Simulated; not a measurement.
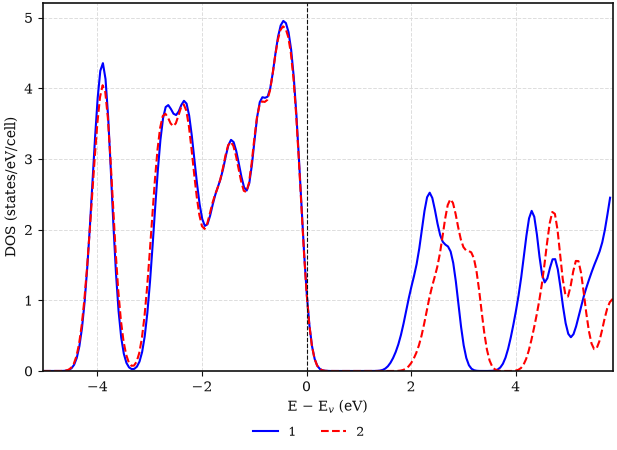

Total densities of states of CdI₂, space group R3m, 3 atoms in the cell, 3R (MoS2) bulk type, by two methods on the same cell. The curves are built from the levels of the k mesh with Gaussians 0.3 eV wide, which also blur the band edges. Each is counted from its own valence-band top.

### Which curve is which? The methods: r2SCAN, PBE.

1 is PBE; 2 is r2SCAN. PBE gives a gap of 1.72 eV and r2SCAN gives a gap of 2.11 eV.

Settings. PBE: DFT, PBE, plane waves, PAW, no spin polarisation, 8×8×8 k mesh, 420 eV cutoff. r2SCAN: DFT, r2SCAN, plane waves, PAW, no spin polarisation, 8×8×8 k mesh, 500 eV cutoff.

Spin-orbit coupling is left out, which matters for I.

Wall-clock times with 3 atoms in the input: PBE single point, 24 s; r2SCAN single point, 49 s. They ran on 2 threads (processor not recorded). The times give a sense of scale, and aren't a controlled comparison. The program was a development build.
